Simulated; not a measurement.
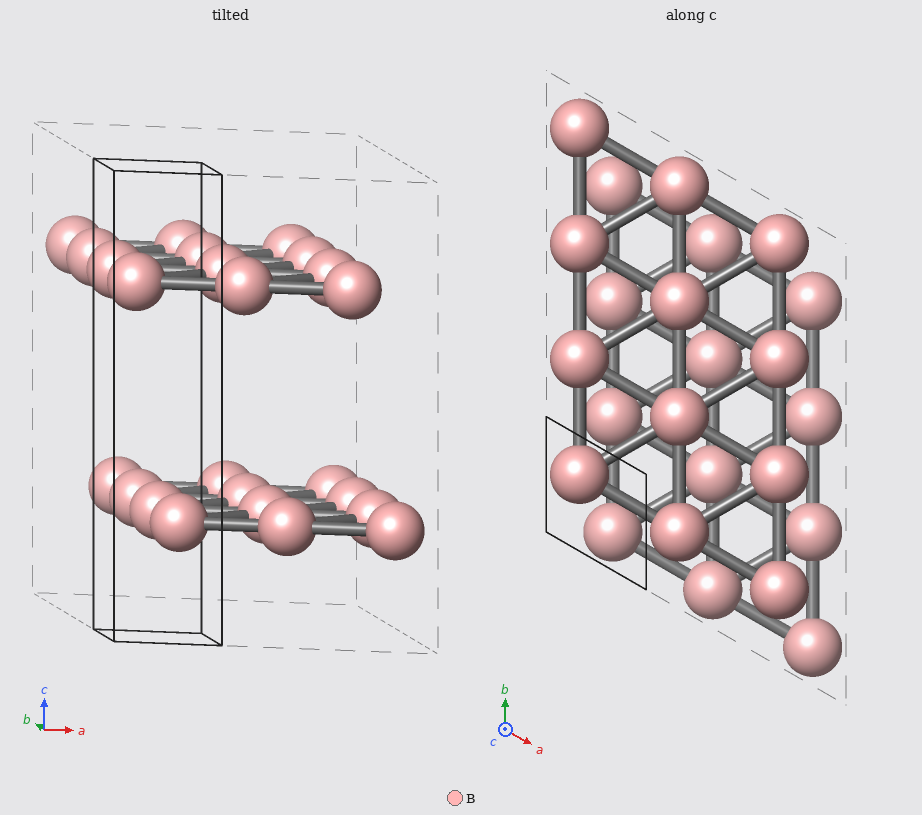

Ball-and-stick drawing of the structure, looking slightly off an axis and along the c axis. The solid box is one conventional unit cell, and 3×4×1 cells are shown. Cell: a = 1.708 Å, b = 1.708 Å, c = 7.048 Å, α = 90.00°, β = 90.00°, γ = 120.00°.

State composition, symmetry and coordination.

- The element is boron.
- It is primitive hexagonal, space group P6_3/mmc (No. 194).
- The cell holds two atoms.
- The neighbours of B are six B at about 1.7 Å.
- The contacts within bonding distance build B layers parallel to (001).

It goes back to a textbook structure type filled with this element (whether it is the usual form wasn't checked). Earlier steps of the study may have refined or changed the cell and positions. It was the input of a calculation with the program.

Run time: the PBEsol single point behind this (8 atoms in its input) needed 6.3 s (wall time) on one thread (processor not recorded). The program was a development build.
